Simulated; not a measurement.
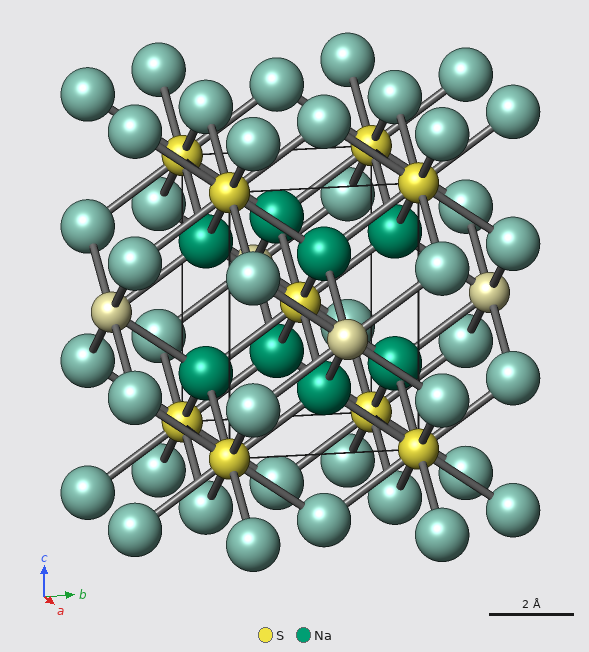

The image is a ball-and-stick drawing of a crystal, viewed slightly off an axis. The lines enclose the conventional unit cell; boundary atoms appear with their images. The bonded neighbours beyond the faces are included, in fainter colours.

Na₂S, space group Immm (No. 71), a = 4.535 Å, b = 4.673 Å, c = 6.511 Å, α = 90.00°, β = 90.00°, γ = 90.00°. Origin of the cell: a structure type filled with these elements by a generator (whether the compound takes this form wasn't checked). The cell was then strained or its atoms displaced on purpose. A calculation with the program used it as input.

This one geometry was computed with an electronic-structure code (DFT, plane waves, PAW) at three levels of theory: HSE06, PBE and r2SCAN. It was relaxed with r2SCAN and then strained.

### How does the band gap change with the level of theory?

PBE: a gap of 2.49 eV, direct; r2SCAN: a gap of 3.04 eV, direct; HSE06: a gap of 3.48 eV, direct.

### Collect the results in a table.

| level | cutoff (eV) | k-mesh of the run's cell | gap (eV) | pressure (GPa) |
| --- | --- | --- | --- | --- |
| HSE06 | 420 | 6×6×6 | 3.48 | 0.2 |
| PBE | 420 | 8×8×8 | 2.49 | 0.8 |
| r2SCAN | 500 | 8×8×8 | 3.04 | 0.0 |

Gaps are taken on the k-mesh, the band path or extra points of each run.

Wall-clock times with 3 atoms in the input: PBE single point, 6.3 s; r2SCAN single point, 11 s; HSE06 single point, 3 min. They ran on 2 threads (processor not recorded). Each time covers all that its run computed. The program was a development build.
